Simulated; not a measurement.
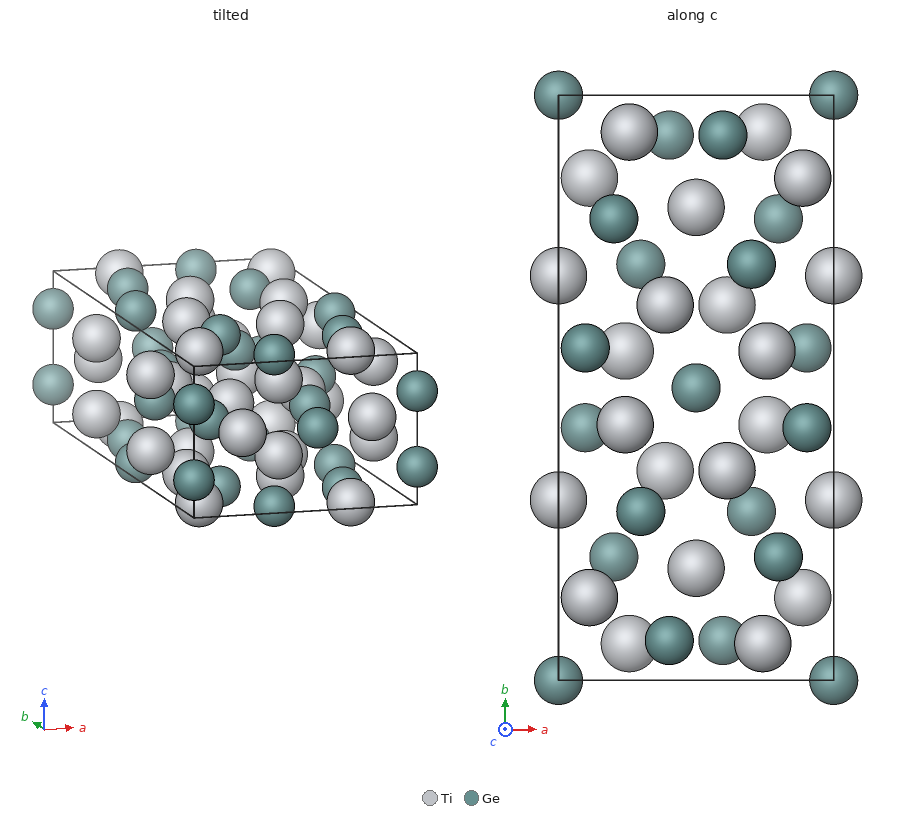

The crystal in a spheres-only representation, seen slightly off an axis and along the c axis. The lines enclose the conventional unit cell; boundary atoms appear with their images.

What structure is drawn here?

- The formula is Ti6Ge5.
- The structure has Ibam (No. 72) symmetry and a body-centred orthorhombic lattice.
- With Z = 4, the cell contains 24 Ti, 20 Ge.

The cell started as a structure as deposited in the Crystallography Open Database. The cell was then strained or its atoms displaced on purpose. The atoms were relaxed in a fixed cell with DFT, PBE, plane-wave PAW, scalar-relativistic, frozen cores.

The run behind this (22 atoms in its input) took 2.2 min on 4 threads of Intel Xeon 6975P-C (Granite Rapids), with a peak memory of 4.9 GiB. The host was shared, and the program was a development build.
